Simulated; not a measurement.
## AlP: geometry relaxation

AlP (F-43m, 2 atoms in the cell), computed with DFT, PBE, all-electron LAPW, scalar-relativistic, no spin polarisation.

It belongs to a series of runs on one base structure; here: zincblende relaxed under pressure, LAPW. Figures and captions count atoms from 1; the log counts them from 0 in places.

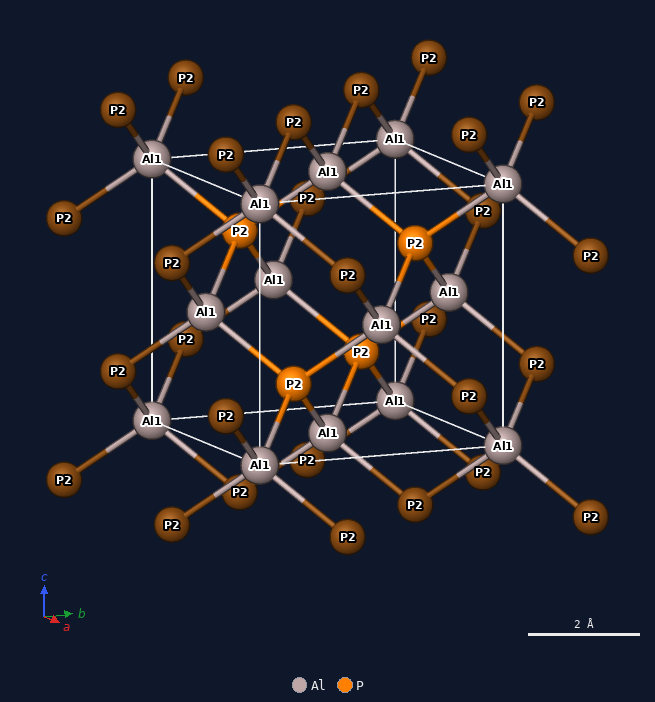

*The structure as given in the input (ball-and-stick view of the cell 4 times as large as that of the calculation, set on its symmetry axes, seen slightly off an axis; neighbours outside the cell are drawn fainter; atoms are numbered from 1 in the order of the input).*

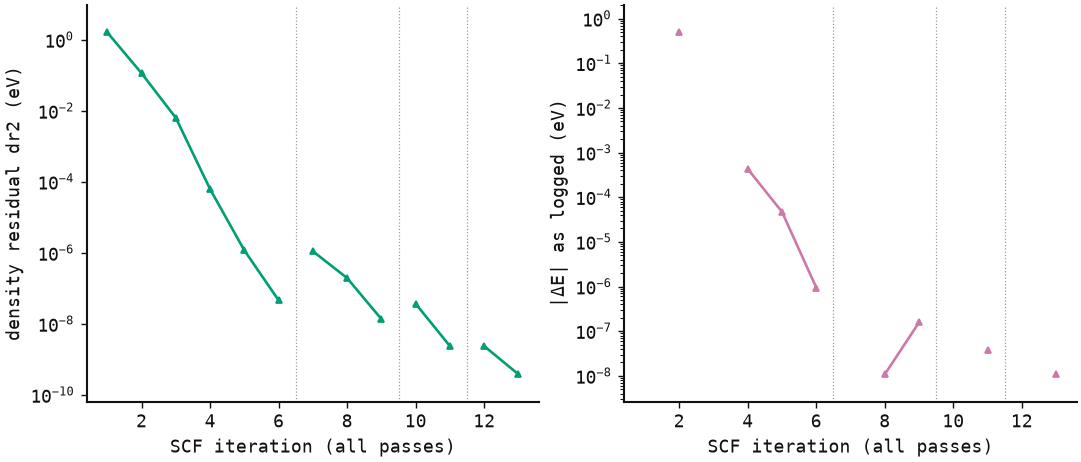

*Convergence of the self-consistent field: density residual dr2 and size of the energy change against the SCF iteration. The dotted lines part the SCF passes of the relaxation: geometry steps, rejected trials and re-solves on a re-selected basis.*

The passes take 6, 3, 2 and 2 iterations.

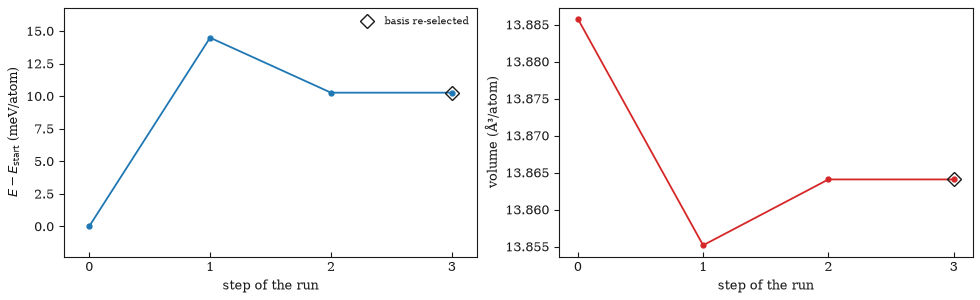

*Progress of the relaxation, step by step (the first geometry is step 0 here and step 1 in the log).*

After 2 geometry steps the energy has risen by 10.3 meV per atom. All forces vanish by symmetry, so only the cell relaxes. Pressure: 75.48 GPa at the start and 76.00 GPa at the end. The atoms keep their places relative to the cell (all moves are under 0.005 Å). A last SCF at the same geometry on a re-selected plane-wave basis shifts the energy by next to nothing (0.0 meV per atom).

The input and output of the run follow.

### Input file
```yaml
crystal:
  lattice:
    - [0.0, 2.4035702348, 2.4035702348]
    - [2.4035702348, 0.0, 2.4035702348]
    - [2.4035702348, 2.4035702348, 0.0]
  atoms:
    - { symbol: Al, position: [0.0, 0.0, 0.0] }
    - { symbol: P, position: [0.25, 0.25, 0.25] }
kpoints:
  mp_grid: { grid: [14, 14, 14] }
scf:
  occupations: { method: fermi_dirac, width: 0.08 }
hamiltonian:
  xc: pbe
  pseudopotentials: { kind: all_electron, lapw: { basis_error: 0.0005 } }
output:
  forces: true
  stress: true
  eigenvalues: true
relax:
  f_tol: 0.005
  max_steps: 12
  cell: { p_target: 76.0, stress_tol: 0.038 }
```

Launch command:
```bash
dft run input.yaml --threads 1 --pin off --max-ram 3584MiB --backend cpu --events-out ev --progress --plain --runs-dir out
```

### Log
```
The last accepted step is kept in [file] (removed where the run ends without a failure and the disk answers)
LAPW: plane waves up to 9.867 Å⁻¹, error target 5.0e-4 eV per atom; small_component_spin mean_spin; Al in spheres of 1.025 Å, 11 of its electrons in bands, Dirac shells []; P in spheres of 0.994 Å, 13 of its electrons in bands, Dirac shells [] (how accurate: hamiltonian.pseudopotentials.lapw.basis_error, Limitations)
Engine: dft, x86_64-unknown-linux-gnu
Pseudopotentials: kind: all_electron
Pseudopotential: Al, LAPW, valence charge 11, lapw/all_electron/scalar/gaussian/Al, Koelling and Harmon's equation, gaussian nucleus
Pseudopotential: P, LAPW, valence charge 13, lapw/all_electron/scalar/gaussian/P, Koelling and Harmon's equation, gaussian nucleus
Functional definition: PBE
  parameter kappa = 0.804
  parameter beta = 0.06672455060314922
  exchange = pbe_x(kappa = kappa, mu = beta*pi^2/3)
  correlation = pbe_c(beta = beta)
Crystal: 2 atoms, lattice volume = 27.772 Å³
Basis set: ecut = 370.93566125894245 eV, 459 PW (Γ), exchange–correlation at level 2
Bands: 16, of which v1, the nominal top of the filled ones, is band 12 counted from 1 (11 counted from 0)
Symmetry: 24 space group operations
Space group: F-43m (ITA 216), of the structure as read, at distance tolerance 3.0e-5 Å
k-points: 104 of 2744 (time reversal used)
Non-local potential: Al, projectors of the file, none
Non-local potential: P, projectors of the file, none
Initial density: superposition of atomic densities (chi_scale 0.1, normalization cell, long waves kept (reshape's long-wave potential 0.00 eV rms))
Initial wavefunctions: plane waves of lowest kinetic energy (no species holds an atomic orbital)
Functional: x = pbe(κ = 0.804, μ = 0.2195149727645171), c = pbe(β = 0.06672455060314922)
iter 1 solved again at ethr=6.68e-3 eV; its pass at ethr=1.00e-1 eV (dr2=1.60e0 eV) is discarded
SCF iter   1: F=—  HF=-15915.917112 eV  |F-HF|=—  |Δ(HF+E_count)|=         —  Δρ=6.82e-2  dr2=1.61e0  ethr=6.68e-3  ⟨swp⟩=2.0  Hψ=11489  notcnv=0
preconditioner: auto → none  [insulator: Δε(μ)=1.355 eV  Ē_g=12.128 eV  σ=0.080 eV  W_gap=1.00  n_scr=14 (ndim 8)  ℏωp=19.9 eV  f_vac=0.000  D(μ)=0.00/eV (n_scr^D=0)  ε∞_Penn≈3.7]
iter 2 solved again at ethr=4.77e-4 eV; its pass at ethr=6.68e-3 eV (dr2=1.15e-1 eV) is discarded
SCF iter   2: F=—  HF=-15915.426178 eV  |F-HF|=—  |Δ(HF+E_count)|=   4.91e-1  Δρ=2.23e-2  dr2=1.14e-1  ethr=4.77e-4  ⟨swp⟩=2.0  Hψ=8328  notcnv=0
SCF iter   3: F=—  HF=-15915.408548 eV  |F-HF|=—  |Δ(HF+E_count)|=         —  Δρ=5.95e-3  dr2=6.32e-3  ethr=4.73e-4  ⟨swp⟩=2.0  Hψ=4576  notcnv=0
the basis was enlarged: its passes take 564.1 KiB over the memory plan, 1 of 1 planned eigensolver slots
SCF iter   4: F=—  HF=-15915.408979 eV  |F-HF|=—  |Δ(HF+E_count)|=   4.31e-4  Δρ=7.14e-4  dr2=6.22e-5  ethr=2.63e-5  ⟨swp⟩=2.0  Hψ=4163  notcnv=0
SCF iter   5: F=—  HF=-15915.409026 eV  |F-HF|=—  |Δ(HF+E_count)|=   4.71e-5  Δρ=9.12e-5  dr2=1.17e-6  ethr=2.59e-7  ⟨swp⟩=3.0  Hψ=4384  notcnv=0
SCF iter   6: F=-15915.409027 eV  HF=-15915.409027 eV  |F-HF|=6.06e-8  |Δ(HF+E_count)|=   9.51e-7  Δρ=1.79e-5  dr2=4.60e-8  ethr=4.87e-9  ⟨swp⟩=3.0  Hψ=4477  notcnv=0
SCF 1 converged in 6 iterations: F = -15915.409027 eV  dr2 = 4.60e-8
relax step   1: F+E_penalty+E_count = -15915.40902667 eV  Δ(F+E_penalty+E_count) = +0.000e0 eV  max|allowed force component| = 1.249e-16 eV/Å  Δτ_max = 0.0000 Å  P = +75.484 GPa  Ω = 27.772 Å³  (6 SCF iters, accepted)
Crystal: 2 atoms, lattice volume = 27.710 Å³
Basis set: ecut = 371.48168037639095 eV, 459 PW (Γ), exchange–correlation at level 2
Initial density: handed on by an earlier stage of this run
Initial wavefunctions: those handed on with the density
iter 1 solved again at ethr=5.20e-9 eV; its pass at ethr=1.00e-1 eV (dr2=1.25e-6 eV) is discarded
SCF iter   1: F=—  HF=-15915.380051 eV  |F-HF|=—  |Δ(HF+E_count)|=         —  Δρ=6.30e-5  dr2=1.11e-6  ethr=5.20e-9  ⟨swp⟩=4.9  Hψ=9216  notcnv=0
preconditioner: auto → none  [insulator: Δε(μ)=0.524 eV  Ē_g=11.844 eV  σ=0.080 eV  W_gap=0.89  n_scr=14 (ndim 8)  ℏωp=20.0 eV  f_vac=0.000  D(μ)=0.01/eV (n_scr^D=0)  ε∞_Penn≈3.8]
SCF iter   2: F=—  HF=-15915.380051 eV  |F-HF|=—  |Δ(HF+E_count)|=   1.08e-8  Δρ=3.18e-5  dr2=1.94e-7  ethr=4.64e-9  ⟨swp⟩=2.0  Hψ=4166  notcnv=0
iter 3 solved again at ethr=5.67e-11 eV; its pass at ethr=8.08e-10 eV (dr2=1.36e-8 eV) is discarded
SCF iter   3: F=-15915.380051 eV  HF=-15915.380051 eV  |F-HF|=1.48e-8  |Δ(HF+E_count)|=   1.57e-7  Δρ=9.21e-6  dr2=1.36e-8  ethr=5.67e-11  ⟨swp⟩=2.0  Hψ=7738  notcnv=0
SCF 2 converged in 3 iterations: F = -15915.380051 eV  dr2 = 1.36e-8
relax step   2: F+E_penalty+E_count = -15915.38005113 eV  Δ(F+E_penalty+E_count) = +2.898e-2 eV  max|allowed force component| = 7.170e-17 eV/Å  Δτ_max = 0.0000 Å  P = +76.212 GPa  Ω = 27.710 Å³  (3 SCF iters, accepted)
Crystal: 2 atoms, lattice volume = 27.728 Å³
Basis set: ecut = 371.32292187755104 eV, 459 PW (Γ), exchange–correlation at level 2
iter 1 solved again at ethr=1.34e-10 eV; its pass at ethr=1.00e-1 eV (dr2=3.21e-8 eV) is discarded
SCF iter   1: F=—  HF=-15915.388494 eV  |F-HF|=—  |Δ(HF+E_count)|=         —  Δρ=9.68e-6  dr2=3.67e-8  ethr=1.34e-10  ⟨swp⟩=5.1  Hψ=9518  notcnv=0
preconditioner: auto → none  [insulator: Δε(μ)=0.526 eV  Ē_g=11.841 eV  σ=0.080 eV  W_gap=0.89  n_scr=14 (ndim 8)  ℏωp=19.9 eV  f_vac=0.000  D(μ)=0.01/eV (n_scr^D=0)  ε∞_Penn≈3.8]
iter 2 solved again at ethr=9.94e-12 eV; its pass at ethr=1.34e-10 eV (dr2=2.38e-9 eV) is discarded
SCF iter   2: F=-15915.388494 eV  HF=-15915.388494 eV  |F-HF|=9.00e-10  |Δ(HF+E_count)|=   3.74e-8  Δρ=2.80e-6  dr2=2.36e-9  ethr=9.94e-12  ⟨swp⟩=2.0  Hψ=7494  notcnv=0
SCF 3 converged in 2 iterations: F = -15915.388494 eV  dr2 = 2.36e-9
relax step   3: F+E_penalty+E_count = -15915.38849363 eV  Δ(F+E_penalty+E_count) = -8.443e-3 eV  max|allowed force component| = 2.313e-17 eV/Å  Δτ_max = 0.0000 Å  P = +76.000 GPa  Ω = 27.728 Å³  (2 SCF iters, accepted)
iter 1 solved again at ethr=9.83e-12 eV; its pass at ethr=1.00e-1 eV (dr2=2.36e-9 eV) is discarded
SCF iter   1: F=—  HF=-15915.388494 eV  |F-HF|=—  |Δ(HF+E_count)|=         —  Δρ=2.80e-6  dr2=2.36e-9  ethr=9.83e-12  ⟨swp⟩=3.1  Hψ=7502  notcnv=0
SCF iter   2: F=-15915.388494 eV  HF=-15915.388494 eV  |F-HF|=1.29e-10  |Δ(HF+E_count)|=   1.12e-8  Δρ=1.33e-6  dr2=3.79e-10  ethr=9.81e-12  ⟨swp⟩=2.0  Hψ=4163  notcnv=0
SCF 4 converged in 2 iterations: F = -15915.388494 eV  dr2 = 3.79e-10
relax step   4: F+E_penalty+E_count = -15915.38849364 eV  Δ(F+E_penalty+E_count) = -9.517e-9 eV  max|allowed force component| = 2.429e-17 eV/Å  Δτ_max = 0.0000 Å  P = +76.000 GPa  Ω = 27.728 Å³  stress off target by 3.46e-4 GPa  SCF on the basis re-selected at this cell (its energy is not comparable with the rows above)  (2 SCF iters)
basis re-selected at this cell: Δ(F+E_penalty+E_count) = -9.517e-9 eV, ΔP = -0.000 GPa vs the last step (what re-selecting the basis moved, after the strain that the cell walked since its last selection, with what the two solves' SCF thresholds leave and, on support functions, any second-order correction that the steps lacked; it is no measure of the basis error at this ecutwfc). This SCF's stress stands 3.46e-4 GPa from its target on what of the cell is left free (relax.cell.stress_tol is 3.80e-2 GPa) and its largest allowed force component is 2.43e-17 eV/Å (relax.f_tol is 5.00e-3 eV/Å): within both
SCF converged after 2 iterations
Free energy (F): -15915.388494 eV
Harris-Foulkes:  -15915.388494 eV  (|F-HF|=1.29e-10)
Internal energy: -15915.388270 eV  (E = F + TS)
E sigma→0 (E₀):  -15915.388382 eV
Entropy (-TS):   -0.000224 eV (-0.112 meV/atom)
Fermi energy:    11.634789 eV
--- Per-component energies (eV) ---
  E_band       = -1390.209818
  E_kinetic    = 16000.910963
  E_xc         = -1146.439394
  E_electrostatic = -30769.859839  (all electrons and nuclei)
  E_smearing   = -0.000224  (= −TS)
  E_closure    = 0.000000  (closes the sum)
  E_atoms      = -15907.407187  (free atoms, spherical and without spin; not in F)
  Σ components = -15915.388494   (vs F -15915.388494, Δ=0.00e0)
  Basis errors (estimates in eV, not in F): energy 2.2e-4 per atom: plane waves 2.1e-4 (1.3e-4 summed), levels above the bands 4.5e-42, relativity 1.2e-8, radial functions 1.3e-5, core shells 8.3e-13; eigenvalues (radial functions only) 3.7e-7; not estimated: angular momenta, meshes, grids; target (lapw.basis_error) 5.0e-4; muffin-tin radii Al 1.024 Å, P 0.994 Å
--- Forces (eV/Å), atoms counted from 1 ---
  atom   1  Al     0.00000000    -0.00000000    -0.00000000
  atom   2  P      0.00000000     0.00000000     0.00000000
  max |Σ_I F_I| component: 4.16e-17 eV/Å
--- Stress (GPa, compression-positive) ---
       75.999654       0.000000      -0.000000
        0.000000      75.999654       0.000000
       -0.000000       0.000000      75.999654
  P = ⅓ Tr σ = 75.9997 GPa (759.997 kbar)
--- Band table (eV; the first three rows and the last of 104) ---
  k-point 0: bands = ["-155.1011", "-105.5309", "-105.5309", "-105.5309", "-90.5043", "-51.9542", "-51.9542", "-51.9542", "-2.8857", "11.2914", "11.2914", "11.2914", "16.3046", "16.3046", "16.3046", "18.0368"]
  k-point 1: bands = ["-155.1011", "-105.5309", "-105.5309", "-105.5309", "-90.5043", "-51.9544", "-51.9542", "-51.9542", "-2.8016", "10.7357", "11.2177", "11.2177", "16.3598", "16.4558", "16.4558", "18.4186"]
  k-point 2: bands = ["-155.1011", "-105.5309", "-105.5309", "-105.5309", "-90.5043", "-51.9548", "-51.9543", "-51.9543", "-2.5516", "9.4680", "11.0329", "11.0329", "16.2810", "16.7877", "16.7877", "19.4204"]
  k-point 103: bands = ["-155.1011", "-105.5310", "-105.5309", "-105.5309", "-90.5040", "-51.9567", "-51.9561", "-51.9555", "1.2010", "5.1522", "6.4993", "6.9962", "15.2690", "17.0658", "19.1352", "19.5139"]
--- Relaxed structure (3 steps of the walk, 3 accepted, 1 SCFs on fresh bases) ---
  F+E_penalty+E_count = -15915.38849364 eV   max|allowed force component| = 2.429e-17 eV/Å   (the final SCF, on the basis selected at the relaxed cell)
  cell:  # Å, volume = 27.7281 Å³
    - [-4.101774486480951e-33, 2.4023165404308986, 2.4023165404308986]
    - [2.4023165404308986, 9.808591163324006e-34, 2.4023165404308986]
    - [2.4023165404308986, 2.4023165404308986, 4.292850937714535e-33]
  atoms:
    - { symbol: Al, position: [-1.00034653871723e-33, 1.2140208932534093e-33, 1.0295598293764731e-33] }
    - { symbol: P, position: [0.25, 0.25, 0.25] }
```

### Trajectory as extended XYZ (Å, eV, eV/Å), 4 frames, from step=1 to step=4
```
2
Lattice="0.0000 2.4036 2.4036 2.4036 0.0000 2.4036 2.4036 2.4036 0.0000" Properties=species:S:1:pos:R:3:forces:R:3 step=1 energy=-15915.40903 pressure_GPa=75.48
Al    0.0000    0.0000    0.0000    0.0000   0.0000   0.0000
P     1.2018    1.2018    1.2018    0.0000   0.0000   0.0000
2
Lattice="0.0000 2.4018 2.4018 2.4018 0.0000 2.4018 2.4018 2.4018 0.0000" Properties=species:S:1:pos:R:3:forces:R:3 step=2 energy=-15915.38005 pressure_GPa=76.21
Al    0.0000    0.0000    0.0000    0.0000   0.0000   0.0000
P     1.2009    1.2009    1.2009    0.0000   0.0000   0.0000
2
Lattice="0.0000 2.4023 2.4023 2.4023 0.0000 2.4023 2.4023 2.4023 0.0000" Properties=species:S:1:pos:R:3:forces:R:3 step=3 energy=-15915.38849 pressure_GPa=76.00
Al    0.0000    0.0000    0.0000    0.0000   0.0000   0.0000
P     1.2012    1.2012    1.2012    0.0000   0.0000   0.0000
2
Lattice="0.0000 2.4023 2.4023 2.4023 0.0000 2.4023 2.4023 2.4023 0.0000" Properties=species:S:1:pos:R:3:forces:R:3 step=4 energy=-15915.38849 pressure_GPa=76.00
Al    0.0000    0.0000    0.0000    0.0000   0.0000   0.0000
P     1.2012    1.2012    1.2012    0.0000   0.0000   0.0000
```

### Results in brief

- outcome: converged
- space group (tolerance 0.01 Å): F-43m (216)
- electrons in bands (core shells apart): 24
- free energy: −15915.3885 eV
- Fermi energy: 11.635 eV
- pressure: 76.00 GPa
- final volume: 27.73 Å³
- largest force (length of the vector) at the end: under 0.001 eV/Å
- final cell: a = 3.397 Å, b = 3.397 Å, c = 3.397 Å, α = 60.00°, β = 60.00°, γ = 60.00°
- hardware: 1 thread of Intel Xeon (Sapphire Rapids), 64 GiB of memory available, shared host
- wall time: 43 s
- peak memory: 0.43 GiB

### Notes

The cell was relaxed to the target pressure of the input; what is minimised is then the enthalpy E + pV.
